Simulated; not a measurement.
Consider V.

The calculation's input:

```
crystal:
  lattice:
    - [0.0, 2.5828969453, 2.5828969453]
    - [2.5828969453, 0.0, 2.5828969453]
    - [2.5828969453, 2.5828969453, 0.0]
  atoms:
    - { symbol: V, position: [0.125, 0.125, 0.125] }
    - { symbol: V, position: [0.875, 0.875, 0.875] }
hamiltonian:
  xc: r2scan
  pseudopotentials:
    kind: paw
    paw:
      V: "pseudopotentials/V.paw"
basis:
  ecutwfc: 500
  fft_grid_basis: typed
kpoints:
  mp_grid: { grid: [12, 12, 12], shift: [0, 0, 0] }
magnetization:
  spin_polarized: false
scf:
  occupations: { method: fermi_dirac, width: 0.1 }
  lower_state_search: "off"
output:
  stress: true
  write_density: true
  write_potential: true
  elf: true
  volumetric_format: npy
```

Run with:

```sh
dft run input.yaml --threads 1 --pin off --max-ram 3584MiB --backend cpu --events-out ev --progress --plain --runs-dir out
```

Below, planes, directions and counts refer to the conventional cell (a = 5.17 Å, b = 5.17 Å, c = 5.17 Å, α = 90.00°, β = 90.00°, γ = 90.00°).

Space group Fd-3m; set up as V, diamond; a generated structure, not necessarily the stable one; changed on purpose from its base cell (volume × 0.96); computed pressure about 3 GPa in this cell; computed without spin polarisation.

Theory: DFT, r2SCAN, plane waves (500 eV) with PAW, scalar-relativistic.

**What will maps of the valence pseudo-density and electron localisation function show?**

V–V (2.24 Å): the density is about 0.53 e/Å³ at the midpoint; the ELF is about 0.20 at the midpoint: no shared electron pair shows on this line.

**Does the calculation give a band gap?**

It has no gap at the Fermi level at this level of theory.

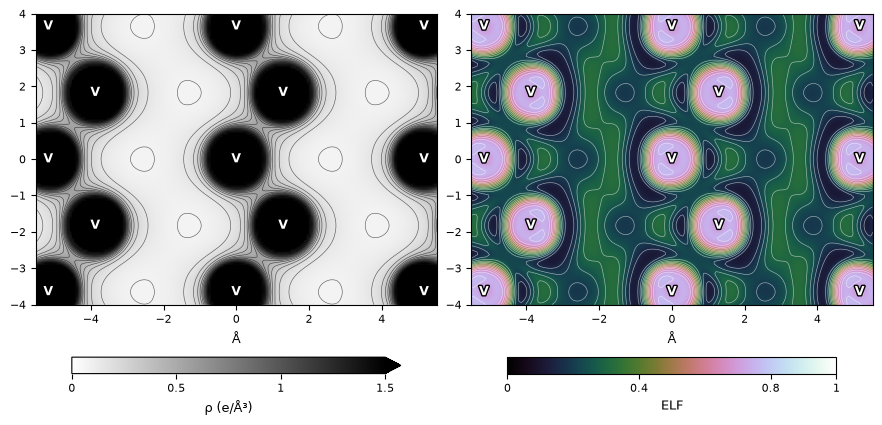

Computed valence pseudo-density and electron localisation function on the (101) plane of the conventional cell, in this order. 

The density is the valence pseudo-density of a PAW calculation; it isn't the true density close to the nuclei.

Time and hardware: the r2SCAN equation of state behind this (2 atoms in its input) took 9.1 s of wall time on one thread of Intel Xeon Platinum 8259CL (Skylake/Cascade Lake). The host was shared, so the time is rough. The program was a development build.
